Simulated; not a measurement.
## What a change does: single-point calculation on Cu

System: Cu (2 atoms in the cell).
Method of the first run: DFT, revPBE, plane waves (420 eV) with PAW, scalar-relativistic, no spin polarisation.

Text and figures count atoms from 1; the logs count them from 0 in places.

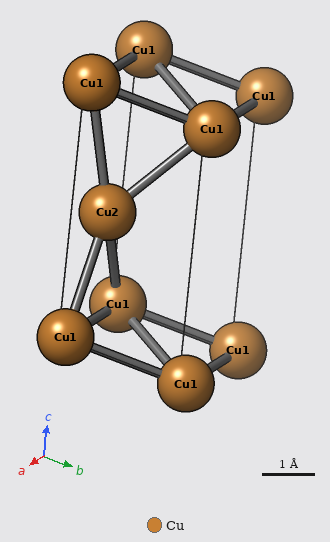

Figure 1. The structure as given in the input (ball-and-stick view of the cell of the calculation, seen slightly off an axis; atoms are numbered from 1 in the order of the input). Near neighbours in the crystal (not all of them lie inside the picture): Cu has 12 Cu at 2.59 Å.

**The input, the first run**
```yaml
crystal:
  lattice:
    - [-1.7403841626, 1.4321713762, 1.2764414714]
    - [1.4321713762, -1.7403841626, 1.2764414714]
    - [3.2580937481, 3.2580937481, -1.8409337542]
  atoms:
    - { symbol: Cu, position: [0.9585276499, 0.0414723501, 1.0] }
    - { symbol: Cu, position: [0.7914723501, 0.2085276499, 0.5] }
hamiltonian:
  xc: revpbe
  pseudopotentials:
    kind: paw
    paw:
      Cu: "pseudopotentials/Cu.paw"
basis:
  ecutwfc: 420
  fft_grid_basis: typed
kpoints:
  mp_grid: { grid: [18, 18, 9], shift: [0, 0, 0] }
magnetization:
  spin_polarized: false
scf:
  occupations: { method: fermi_dirac, width: 0.1 }
  lower_state_search: "off"
output:
  stress: true
  write_density: true
  write_potential: true
  elf: true
  volumetric_format: npy
```

Hardware: 2 threads of an Arm (aarch64) CPU, shared host.

**Output, shortened to warnings, some set-up lines, iterations and results (the first run)**
```
Basis set: ecut = 420 eV, 489 PW (Γ)
Symmetry: 4 space group operations
k-points: 775 of 2916
Initial density: superposition of atomic densities (neutral atoms: chi_scale 0, normalization atom), corrected by the library's trained network
[...]
SCF iter   1: F=—  HF=-13257.742061 eV  |F-HF|=—  |Δ(HF+E_count)|=         —  Δρ=6.66e-3  dr2=5.43e-3  ethr=1.77e-3  ⟨swp⟩=4.7  Hψ=64931  notcnv=0
SCF iter   2: F=—  HF=-13257.741319 eV  |F-HF|=—  |Δ(HF+E_count)|=   7.42e-4  Δρ=1.82e-3  dr2=4.16e-4  ethr=1.43e-5  ⟨swp⟩=2.7  Hψ=33608  notcnv=0
SCF iter   3: F=—  HF=-13257.741333 eV  |F-HF|=—  |Δ(HF+E_count)|=   1.41e-5  Δρ=5.29e-4  dr2=3.12e-5  ethr=1.09e-6  ⟨swp⟩=1.1  Hψ=17999  notcnv=0
SCF iter   4: F=—  HF=-13257.741339 eV  |F-HF|=—  |Δ(HF+E_count)|=   6.40e-6  Δρ=3.45e-5  dr2=7.38e-8  ethr=8.22e-8  ⟨swp⟩=2.5  Hψ=25452  notcnv=0
SCF iter   5: F=-13257.741339 eV  HF=-13257.741339 eV  |F-HF|=1.17e-9  |Δ(HF+E_count)|=   2.45e-7  Δρ=5.03e-6  dr2=4.25e-9  ethr=1.94e-10  ⟨swp⟩=2.2  Hψ=32251  notcnv=0
SCF iter   6: F=-13257.741339 eV  HF=-13257.741339 eV  |F-HF|=4.37e-11  |Δ(HF+E_count)|=  9.73e-10  Δρ=4.97e-7  dr2=4.76e-11  ethr=1.12e-11  ⟨swp⟩=5.1  Hψ=98390  notcnv=0
SCF 1 converged in 6 iterations: F = -13257.741339 eV  dr2 = 4.76e-11
SCF converged after 6 iterations
Free energy (F): -13257.741339 eV
Harris-Foulkes:  -13257.741339 eV  (|F-HF|=4.37e-11)
Internal energy: -13257.717156 eV  (E = F + TS)
E sigma→0 (E₀):  -13257.729248 eV
Entropy (-TS):   -0.024184 eV (-12.092 meV/atom)
Fermi energy:    16.005958 eV
--- Per-component energies (eV) ---
  E_band       = -743.404624
  E_kinetic    = 598.621101
  E_local      = -8249.864498  (includes V_loc(G=0)·N_el)
  E_nonlocal   = 780.289205
  E_hartree    = 3631.398899
  E_xc         = -178.515740
  E_vxc        = -230.077352  (∫ρ·V_xc dr)
  E_paw        = -3334.515837  (= ΣΔE_a)
  E_vpaw       = -905.171863  (= ΣTr[D̂ρ^β])
  E_aug_tail   = 0.000539  (compensation charges beyond the density's cutoff)
  E_ewald      = -6505.070918
  E_core_change = -0.059906  (= ΣΔE_core)
  E_smearing   = -0.024184  (= −TS)
  E_closure    = -0.000000  (closes the sum)
  Σ components = -13257.741339   (vs F -13257.741339, Δ=0.00e0)
--- Stress (GPa, compression-positive) ---
        0.027335       0.222312       0.063426
        0.222312       0.027335       0.063426
        0.063426       0.063426      -0.243700
  P = ⅓ Tr σ = -0.0630 GPa (-0.630 kbar)
```

The input of the second run differs as follows (lines with − go, lines with + come):
```diff
-    - [-1.7403841626, 1.4321713762, 1.2764414714]
-    - [1.4321713762, -1.7403841626, 1.2764414714]
-    - [3.2580937481, 3.2580937481, -1.8409337542]
+    - [-1.7856090336, 1.4693871629, 1.3096105281]
+    - [1.4693871629, -1.7856090336, 1.3096105281]
+    - [3.3427571648, 3.3427571648, -1.8887714634]
```

How does the second run compare with the first run?

With the same functional and potentials, the second run lies 27.0 meV per atom higher. The pressure goes from −0.06 to −8.08 GPa. The volume per atom goes from 12.29 to 13.28 Å³. The cell is scaled evenly with the atoms at fixed fractional positions, so −ΔP/Δ ln V estimates the bulk modulus midway between the two volumes: about 100 GPa. The number of SCF iterations is the same. The plane waves at Γ go from 489 to 549.

**Output, shortened to warnings, some set-up lines, iterations and results (the second run)**
```
Basis set: ecut = 420 eV, 549 PW (Γ)
Symmetry: 4 space group operations
k-points: 775 of 2916
Initial density: superposition of atomic densities (neutral atoms: chi_scale 0, normalization atom), corrected by the library's trained network
[...]
SCF iter   1: F=—  HF=-13257.688153 eV  |F-HF|=—  |Δ(HF+E_count)|=         —  Δρ=6.56e-3  dr2=5.75e-3  ethr=1.77e-3  ⟨swp⟩=4.7  Hψ=65095  notcnv=0
SCF iter   2: F=—  HF=-13257.687352 eV  |F-HF|=—  |Δ(HF+E_count)|=   8.00e-4  Δρ=1.07e-3  dr2=1.45e-4  ethr=1.51e-5  ⟨swp⟩=2.3  Hψ=32502  notcnv=0
SCF iter   3: F=—  HF=-13257.687380 eV  |F-HF|=—  |Δ(HF+E_count)|=   2.71e-5  Δρ=8.19e-4  dr2=9.67e-5  ethr=3.82e-7  ⟨swp⟩=2.4  Hψ=28810  notcnv=0
SCF iter   4: F=—  HF=-13257.687383 eV  |F-HF|=—  |Δ(HF+E_count)|=   3.31e-6  Δρ=9.68e-5  dr2=1.50e-6  ethr=2.55e-7  ⟨swp⟩=2.3  Hψ=23714  notcnv=0
SCF iter   5: F=—  HF=-13257.687385 eV  |F-HF|=—  |Δ(HF+E_count)|=   2.38e-6  Δρ=3.85e-5  dr2=2.94e-7  ethr=3.95e-9  ⟨swp⟩=2.0  Hψ=26818  notcnv=0
SCF iter   6: F=-13257.687385 eV  HF=-13257.687385 eV  |F-HF|=1.07e-8  |Δ(HF+E_count)|=   1.09e-7  Δρ=8.04e-6  dr2=1.69e-8  ethr=2.63e-10  ⟨swp⟩=7.6  Hψ=113730  notcnv=0
SCF 1 converged in 6 iterations: F = -13257.687385 eV  dr2 = 1.69e-8
SCF converged after 6 iterations
Free energy (F): -13257.687385 eV
Harris-Foulkes:  -13257.687385 eV  (|F-HF|=1.07e-8)
Internal energy: -13257.662944 eV  (E = F + TS)
E sigma→0 (E₀):  -13257.675165 eV
Entropy (-TS):   -0.024441 eV (-12.221 meV/atom)
Fermi energy:    14.484366 eV
--- Per-component energies (eV) ---
  E_band       = -794.044526
  E_kinetic    = 596.977967
  E_local      = -8529.931066  (includes V_loc(G=0)·N_el)
  E_nonlocal   = 782.774621
  E_hartree    = 3747.112997
  E_xc         = -177.218715
  E_vxc        = -228.277241  (∫ρ·V_xc dr)
  E_paw        = -3337.005095  (= ΣΔE_a)
  E_vpaw       = -909.818946  (= ΣTr[D̂ρ^β])
  E_aug_tail   = 0.000503  (compensation charges beyond the density's cutoff)
  E_ewald      = -6340.314251
  E_core_change = -0.059906  (= ΣΔE_core)
  E_smearing   = -0.024441  (= −TS)
  E_closure    = -0.000000  (closes the sum)
  Σ components = -13257.687385   (vs F -13257.687385, Δ=0.00e0)
--- Stress (GPa, compression-positive) ---
       -7.998218       0.228093       0.059305
        0.228093      -7.998218       0.059305
        0.059305       0.059305      -8.234441
  P = ⅓ Tr σ = -8.0770 GPa (-80.770 kbar)
```

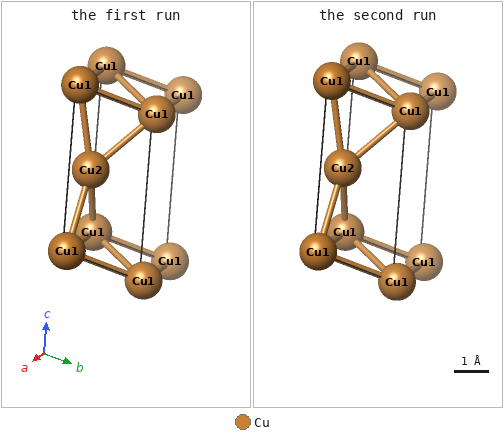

Figure 2. The two input geometries at one scale (ball-and-stick view of the cell of the calculation, seen slightly off an axis). No atom moves by more than 0.005 Å relative to the cell. The volume changes by +8.0 %, with a = b 2.590 → 2.658 Å (+2.6 %), c 4.962 → 5.091 Å (+2.6 %). Among the contacts that change: Cu1–Cu1 2.590 → 2.658 Å.

**The two runs side by side**

| quantity | the first run | the second run |
| --- | --- | --- |
| outcome | converged | converged |
| free energy per atom (eV) | −6628.8707 | −6628.8437 |
| energy per atom, smearing taken to zero (eV) | −6628.8646 | −6628.8376 |
| pressure (GPa) | −0.06 | −8.08 |
| volume per atom (Å³) | 12.29 | 13.28 |
| SCF iterations | 6 | 6 |
| irreducible k-points | 775 | 775 |
| plane waves at Γ | 489 | 549 |
| wall time (shared host) | 13 s | 14 s |

For the second run: The cell is under a tension of 8.1 GPa at this level, so it is not at its volume of zero pressure.
